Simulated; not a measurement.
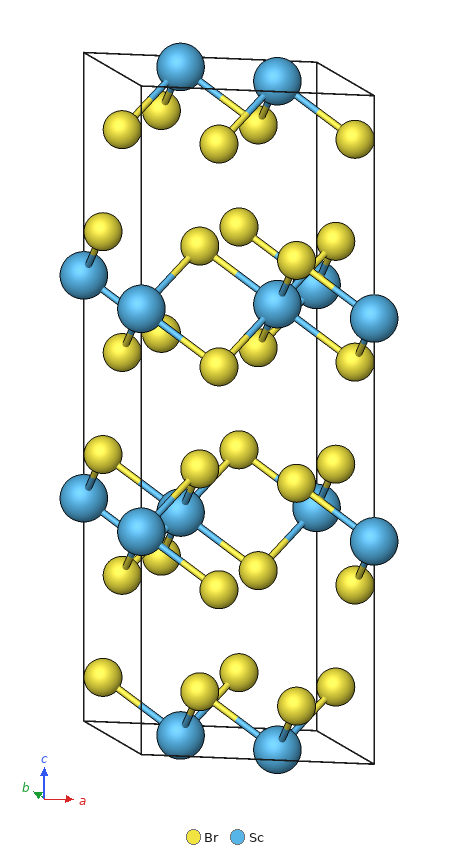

The crystal in a ball-and-stick representation, seen slightly off an axis. The conventional unit cell is drawn as a box. Cell: a = 6.63 Å, b = 6.63 Å, c = 18.46 Å, α = 90.00°, β = 90.00°, γ = 120.00°.

Shown is a generated cell, made by putting these elements into a known structure type (the compound may or may not exist in this form), as it stood before any relaxation. A calculation with the program used it as input.

**What structure is drawn here?**

The compound is ScBr3. Space group R-3 (No. 148), lattice rhombohedral (trigonal R). Cell content 6 Sc, 18 Br; Z = 6. Each Br is bonded to two Sc in a bent arrangement at about 2.7 Å. Each Sc has six Br in an octahedral arrangement at about 2.7 Å. The contacts within bonding distance build ScBr3 layers parallel to (001).

Results below were computed with DFT, PAW plane waves, PBE; the settings were an energy cutoff of 420 eV, k-points about 0.23 Å⁻¹ apart, Gaussian smearing of 0.074 eV, no spin polarisation.

**Is the electronic structure metallic or gapped?**

A semiconductor at this level, with a gap of 2.61 eV on the k-mesh.

**What are the atomic charges by Bader's partition?**

Sc +1.84 e; Br -0.61 e.

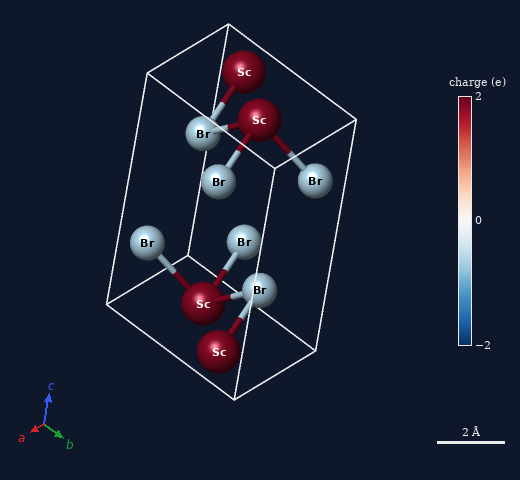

The atoms coloured by those charges. The run's cell of 8 atoms is drawn, so axes and origin can differ from the first picture.

**Is this the optimised geometry for these settings?**

No. The largest force is 0.38 eV/Å, on Br. The pressure is 0.5 GPa, so the cell would expand.

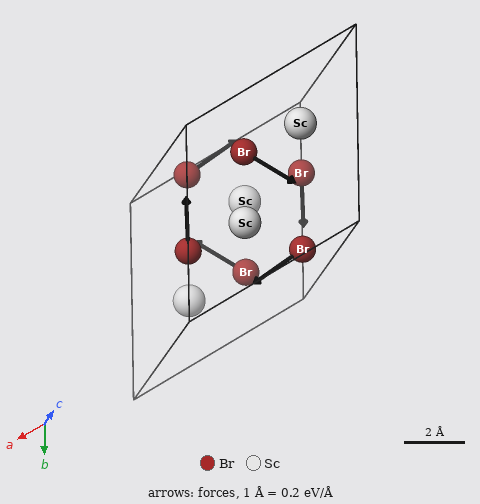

The forces as arrows. The run's cell of 8 atoms is drawn, so axes and origin can differ from the first picture.

Cost: the run behind this (8 atoms in its input) needed 98 s of wall time on one thread (processor not recorded). The program was a development build.
